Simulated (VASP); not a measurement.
## Single-point calculation, with input and output: AlP (part 1 of 2)

System: AlP (P1, 2 atoms in the cell).
Method: DFT, LDA, plane waves, PAW (VASP 6.6.1).

The structure was built on a prototype by a generator. It belongs to a series of runs on one base structure; here: strained and displaced.

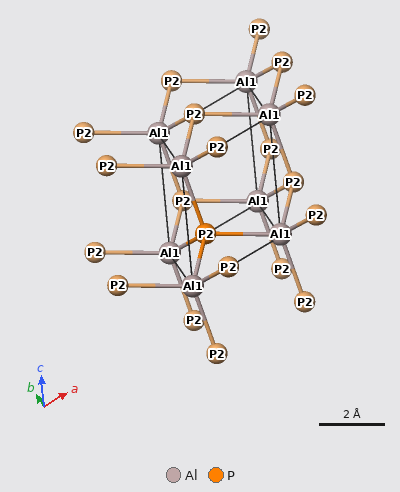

Fig. 1: The structure as given in the input (ball-and-stick view of the reduced cell, seen slightly off an axis; neighbours outside the cell are drawn fainter; atoms are numbered from 1 in the order of the input). An atom can appear more than once, as a periodic image.

INCAR:
```
ENCUT = 520.000000
SIGMA = 0.020000
EDIFF = 1.00e-07
GGA = CA
PREC = Accurate
IBRION = -1
ISIF = 2
ISMEAR = -1
NBANDS = 11
NELM = 120
NSW = 0
LASPH = .TRUE.
LCHARG = .FALSE.
LWAVE = .FALSE.
LREAL = .FALSE.
```

KPOINTS:
```
KPOINTS created by Atomic Simulation Environment
0
Gamma
8 8 8
0 0 0
```

POSCAR:
```
Al P
 1.0000000000000000
     0.0714000000000000    2.7547000000000001    2.6848999999999998
     2.7665999999999999    0.0436000000000000    2.7126999999999999
     2.7705000000000002    2.7863000000000002    0.0397000000000000
 Al  P
   1   1
Cartesian
  5.5983651600000002  5.5420505400000000  5.3945016900000002
  1.3164478799999999  1.3519490000000001  1.2853252399999999
```

Machine: 1 CPU thread, shared host.

Launch command:
```bash
mpirun -np 1 vasp_std
```

OSZICAR:
```
N       E                     dE             d eps       ncg     rms          rms(c)
DAV:   1     0.110731971123E+02    0.11073E+02   -0.31186E+03  5736   0.556E+02
DAV:   2    -0.108842482586E+02   -0.21957E+02   -0.20931E+02  7361   0.924E+01
DAV:   3    -0.118056857388E+02   -0.92144E+00   -0.91945E+00  7272   0.179E+01
DAV:   4    -0.118131538302E+02   -0.74681E-02   -0.74674E-02  6901   0.196E+00
DAV:   5    -0.118132508744E+02   -0.97044E-04   -0.97043E-04  7252   0.214E-01    0.470E+00
DAV:   6    -0.114410666482E+02    0.37218E+00   -0.70828E-01  6622   0.309E+00    0.292E+00
DAV:   7    -0.113749230618E+02    0.66144E-01   -0.23076E-01  7203   0.190E+00    0.145E+00
DAV:   8    -0.113698398516E+02    0.50832E-02   -0.17893E-02  6605   0.621E-01    0.184E-01
DAV:   9    -0.113696611538E+02    0.17870E-03   -0.12834E-03  6746   0.180E-01    0.600E-02
DAV:  10    -0.113696724354E+02   -0.11282E-04   -0.46862E-05  6933   0.362E-02    0.217E-02
DAV:  11    -0.113696755776E+02   -0.31422E-05   -0.79783E-06  6745   0.152E-02    0.156E-02
DAV:  12    -0.113696752784E+02    0.29918E-06   -0.98916E-07  6835   0.440E-03    0.341E-03
DAV:  13    -0.113696752898E+02   -0.11400E-07   -0.76693E-08  4161   0.154E-03
   1 F= -.11369675E+02 E0= -.11369675E+02  d E =-.311822E-10
```

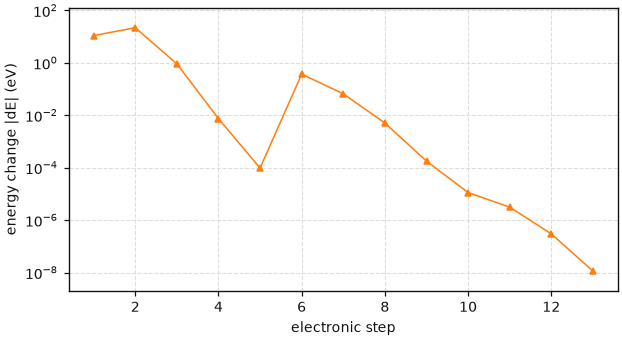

Fig. 2: Convergence of the self-consistent field: energy change |dE| against the electronic step. It takes 13 electronic steps. The density is held fixed in the first few steps, and dE rises again when its update begins.

Parts of OUTCAR:
```
k-points           NKPTS =    260   k-points in BZ     NKDIM =    260   number of bands    NBANDS=     11

   NELECT =       8.0000    total number of electrons

   dimension x,y,z NGX =    30 NGY =   30 NGZ =   30
   dimension x,y,z NGXF=    60 NGYF=   60 NGZF=   60

  energy-cutoff  :      520.00
  volume of cell :       40.23
      direct lattice vectors                 reciprocal lattice vectors
     0.071400000  2.754700000  2.684900000    -0.187820786  0.184068584  0.188594240
     2.766600000  0.043600000  2.712700000     0.183220382 -0.184813725  0.184745962
     2.770500000  2.786300000  0.039700000     0.182823641  0.179809837 -0.189346258

 k-points in reciprocal lattice and weights: KPOINTS created by Atomic Simulation Env
   0.00000000  0.00000000  0.00000000       0.002
   0.12500000 -0.00000000  0.00000000       0.004
   0.25000000 -0.00000000  0.00000000       0.004
   0.37500000 -0.00000000  0.00000000       0.004
   0.50000000 -0.00000000  0.00000000       0.002
   0.00000000  0.12500000 -0.00000000       0.004
   0.12500000  0.12500000 -0.00000000       0.004
   0.25000000  0.12500000  0.00000000       0.004
   0.37500000  0.12500000  0.00000000       0.004
   0.50000000  0.12500000  0.00000000       0.004
  -0.37500000  0.12500000 -0.00000000       0.004
  -0.25000000  0.12500000 -0.00000000       0.004
  -0.12500000  0.12500000 -0.00000000       0.004
   0.00000000  0.25000000 -0.00000000       0.004
   0.12500000  0.25000000 -0.00000000       0.004
   0.25000000  0.25000000 -0.00000000       0.004
   0.37500000  0.25000000  0.00000000       0.004
   0.50000000  0.25000000  0.00000000       0.004
  -0.37500000  0.25000000 -0.00000000       0.004
  -0.25000000  0.25000000 -0.00000000       0.004
  -0.12500000  0.25000000 -0.00000000       0.004
   0.00000000  0.37500000  0.00000000       0.004
   0.12500000  0.37500000  0.00000000       0.004
   0.25000000  0.37500000  0.00000000       0.004
   0.37500000  0.37500000  0.00000000       0.004
   0.50000000  0.37500000  0.00000000       0.004
  -0.37500000  0.37500000 -0.00000000       0.004
  -0.25000000  0.37500000 -0.00000000       0.004
  -0.12500000  0.37500000  0.00000000       0.004
   0.00000000  0.50000000 -0.00000000       0.002
   0.12500000  0.50000000 -0.00000000       0.004
   0.25000000  0.50000000 -0.00000000       0.004
   0.37500000  0.50000000  0.00000000       0.004
   0.50000000  0.50000000 -0.00000000       0.002
  -0.00000000  0.00000000  0.12500000       0.004
   0.12500000 -0.00000000  0.12500000       0.004
   0.25000000 -0.00000000  0.12500000       0.004
   0.37500000 -0.00000000  0.12500000       0.004
   0.50000000 -0.00000000  0.12500000       0.004
  -0.37500000  0.00000000  0.12500000       0.004
  -0.25000000  0.00000000  0.12500000       0.004
  -0.12500000  0.00000000  0.12500000       0.004
  -0.00000000  0.12500000  0.12500000       0.004
   0.12500000  0.12500000  0.12500000       0.004
   0.25000000  0.12500000  0.12500000       0.004
   0.37500000  0.12500000  0.12500000       0.004
   0.50000000  0.12500000  0.12500000       0.004
  -0.37500000  0.12500000  0.12500000       0.004
  -0.25000000  0.12500000  0.12500000       0.004
  -0.12500000  0.12500000  0.12500000       0.004
  -0.00000000  0.25000000  0.12500000       0.004
   0.12500000  0.25000000  0.12500000       0.004
   0.25000000  0.25000000  0.12500000       0.004
   0.37500000  0.25000000  0.12500000       0.004
   0.50000000  0.25000000  0.12500000       0.004
  -0.37500000  0.25000000  0.12500000       0.004
  -0.25000000  0.25000000  0.12500000       0.004
  -0.12500000  0.25000000  0.12500000       0.004
   0.00000000  0.37500000  0.12500000       0.004
   0.12500000  0.37500000  0.12500000       0.004
   0.25000000  0.37500000  0.12500000       0.004
   0.37500000  0.37500000  0.12500000       0.004
   0.50000000  0.37500000  0.12500000       0.004
  -0.37500000  0.37500000  0.12500000       0.004
  -0.25000000  0.37500000  0.12500000       0.004
  -0.12500000  0.37500000  0.12500000       0.004
  -0.00000000  0.50000000  0.12500000       0.004
   0.12500000  0.50000000  0.12500000       0.004
   0.25000000  0.50000000  0.12500000       0.004
   0.37500000  0.50000000  0.12500000       0.004
   0.50000000  0.50000000  0.12500000       0.004
  -0.37500000  0.50000000  0.12500000       0.004
  -0.25000000  0.50000000  0.12500000       0.004
  -0.12500000  0.50000000  0.12500000       0.004
  -0.00000000 -0.37500000  0.12500000       0.004
   0.12500000 -0.37500000  0.12500000       0.004
   0.25000000 -0.37500000  0.12500000       0.004
   0.37500000 -0.37500000  0.12500000       0.004
   0.50000000 -0.37500000  0.12500000       0.004
  -0.37500000 -0.37500000  0.12500000       0.004
  -0.25000000 -0.37500000  0.12500000       0.004
  -0.12500000 -0.37500000  0.12500000       0.004
  -0.00000000 -0.25000000  0.12500000       0.004
   0.12500000 -0.25000000  0.12500000       0.004
   0.25000000 -0.25000000  0.12500000       0.004
   0.37500000 -0.25000000  0.12500000       0.004
   0.50000000 -0.25000000  0.12500000       0.004
  -0.37500000 -0.25000000  0.12500000       0.004
  -0.25000000 -0.25000000  0.12500000       0.004
  -0.12500000 -0.25000000  0.12500000       0.004
  -0.00000000 -0.12500000  0.12500000       0.004
   0.12500000 -0.12500000  0.12500000       0.004
   0.25000000 -0.12500000  0.12500000       0.004
   0.37500000 -0.12500000  0.12500000       0.004
   0.50000000 -0.12500000  0.12500000       0.004
  -0.37500000 -0.12500000  0.12500000       0.004
  -0.25000000 -0.12500000  0.12500000       0.004
  -0.12500000 -0.12500000  0.12500000       0.004
  -0.00000000  0.00000000  0.25000000       0.004
   0.12500000  0.00000000  0.25000000       0.004
   0.25000000 -0.00000000  0.25000000       0.004
   0.37500000 -0.00000000  0.25000000       0.004
   0.50000000 -0.00000000  0.25000000       0.004
  -0.37500000  0.00000000  0.25000000       0.004
  -0.25000000  0.00000000  0.25000000       0.004
  -0.12500000  0.00000000  0.25000000       0.004
  -0.00000000  0.12500000  0.25000000       0.004
   0.12500000  0.12500000  0.25000000       0.004
   0.25000000  0.12500000  0.25000000       0.004
   0.37500000  0.12500000  0.25000000       0.004
   0.50000000  0.12500000  0.25000000       0.004
  -0.37500000  0.12500000  0.25000000       0.004
  -0.25000000  0.12500000  0.25000000       0.004
  -0.12500000  0.12500000  0.25000000       0.004
  -0.00000000  0.25000000  0.25000000       0.004
   0.12500000  0.25000000  0.25000000       0.004
   0.25000000  0.25000000  0.25000000       0.004
   0.37500000  0.25000000  0.25000000       0.004
   0.50000000  0.25000000  0.25000000       0.004
  -0.37500000  0.25000000  0.25000000       0.004
  -0.25000000  0.25000000  0.25000000       0.004
  -0.12500000  0.25000000  0.25000000       0.004
  -0.00000000  0.37500000  0.25000000       0.004
   0.12500000  0.37500000  0.25000000       0.004
   0.25000000  0.37500000  0.25000000       0.004
   0.37500000  0.37500000  0.25000000       0.004
   0.50000000  0.37500000  0.25000000       0.004
  -0.37500000  0.37500000  0.25000000       0.004
  -0.25000000  0.37500000  0.25000000       0.004
  -0.12500000  0.37500000  0.25000000       0.004
  -0.00000000  0.50000000  0.25000000       0.004
   0.12500000  0.50000000  0.25000000       0.004
   0.25000000  0.50000000  0.25000000       0.004
   0.37500000  0.50000000  0.25000000       0.004
   0.50000000  0.50000000  0.25000000       0.004
  -0.37500000  0.50000000  0.25000000       0.004
  -0.25000000  0.50000000  0.25000000       0.004
  -0.12500000  0.50000000  0.25000000       0.004
  -0.00000000 -0.37500000  0.25000000       0.004
   0.12500000 -0.37500000  0.25000000       0.004
   0.25000000 -0.37500000  0.25000000       0.004
   0.37500000 -0.37500000  0.25000000       0.004
   0.50000000 -0.37500000  0.25000000       0.004
  -0.37500000 -0.37500000  0.25000000       0.004
  -0.25000000 -0.37500000  0.25000000       0.004
  -0.12500000 -0.37500000  0.25000000       0.004
  -0.00000000 -0.25000000  0.25000000       0.004
   0.12500000 -0.25000000  0.25000000       0.004
   0.25000000 -0.25000000  0.25000000       0.004
   0.37500000 -0.25000000  0.25000000       0.004
   0.50000000 -0.25000000  0.25000000       0.004
  -0.37500000 -0.25000000  0.25000000       0.004
  -0.25000000 -0.25000000  0.25000000       0.004
  -0.12500000 -0.25000000  0.25000000       0.004
   0.00000000 -0.12500000  0.25000000       0.004
   0.12500000 -0.12500000  0.25000000       0.004
   0.25000000 -0.12500000  0.25000000       0.004
   0.37500000 -0.12500000  0.25000000       0.004
   0.50000000 -0.12500000  0.25000000       0.004
  -0.37500000 -0.12500000  0.25000000       0.004
  -0.25000000 -0.12500000  0.25000000       0.004
  -0.12500000 -0.12500000  0.25000000       0.004
  -0.00000000  0.00000000  0.37500000       0.004
   0.12500000  0.00000000  0.37500000       0.004
   0.25000000  0.00000000  0.37500000       0.004
   0.37500000 -0.00000000  0.37500000       0.004
   0.50000000 -0.00000000  0.37500000       0.004
  -0.37500000  0.00000000  0.37500000       0.004
  -0.25000000  0.00000000  0.37500000       0.004
  -0.12500000  0.00000000  0.37500000       0.004
  -0.00000000  0.12500000  0.37500000       0.004
   0.12500000  0.12500000  0.37500000       0.004
   0.25000000  0.12500000  0.37500000       0.004
   0.37500000  0.12500000  0.37500000       0.004
   0.50000000  0.12500000  0.37500000       0.004
```

Time and hardware: the LDA single point behind this (2 atoms in its input) took 95 s of wall time on one MPI rank of Intel Xeon Platinum 8488C. The machine was shared with other jobs, which can slow a run.
